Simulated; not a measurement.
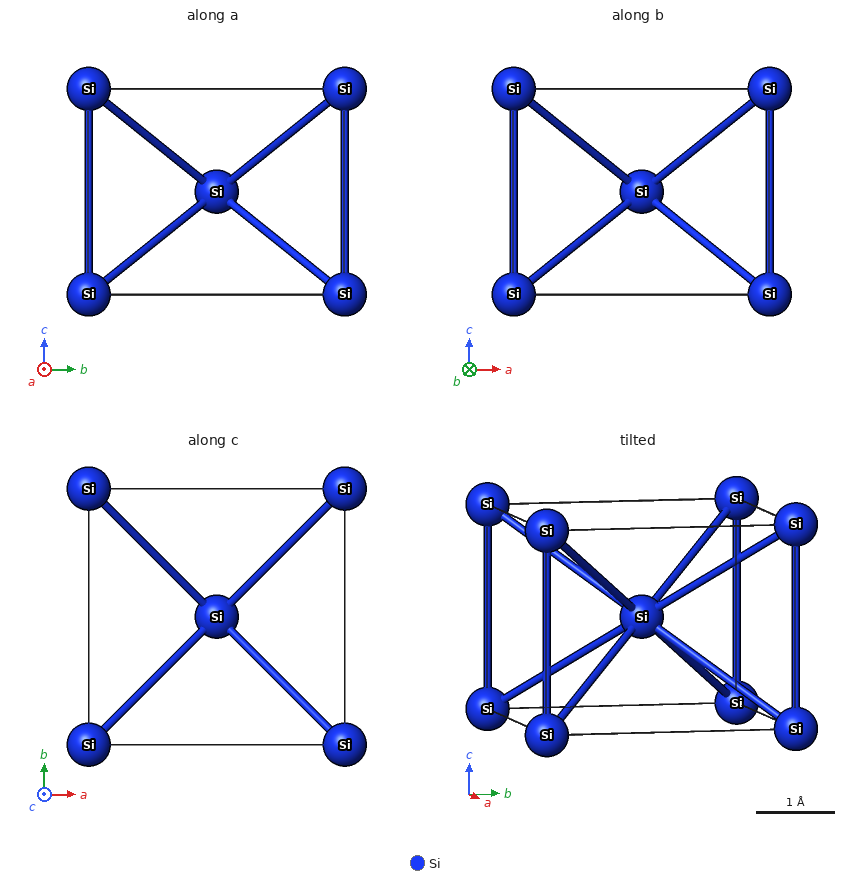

A ball-and-stick rendering, viewed along the a axis, along the b axis, along the c axis and slightly off an axis. One conventional unit cell is framed, with atoms on its boundary repeated.

Lattice parameters: a = 3.306 Å, b = 3.306 Å, c = 2.655 Å, α = 90.00°, β = 90.00°, γ = 90.00°. Put a along x and b in the xy plane.

Q: Put the structure into a POSCAR file.

A:
```
Si
1.0
     3.306    0.000    0.000
     0.000    3.306    0.000
     0.000    0.000    2.655
Si
2
Direct
  0.5000 0.5000 0.5000
  0.0000 0.0000 0.0000
```

The model was built from a random cell made by a generator, so it need not be a real form of the element. Earlier steps of the study may have refined or changed the cell and positions. The program was used for an electronic-structure calculation on it.

Time and hardware: the PBE single point behind this (4 atoms in its input) took 7 s (wall time) on one thread of Intel Xeon Platinum 8375C (Ice Lake), with a peak memory of 0.48 GiB. The host was shared with other jobs. The program was a development build.
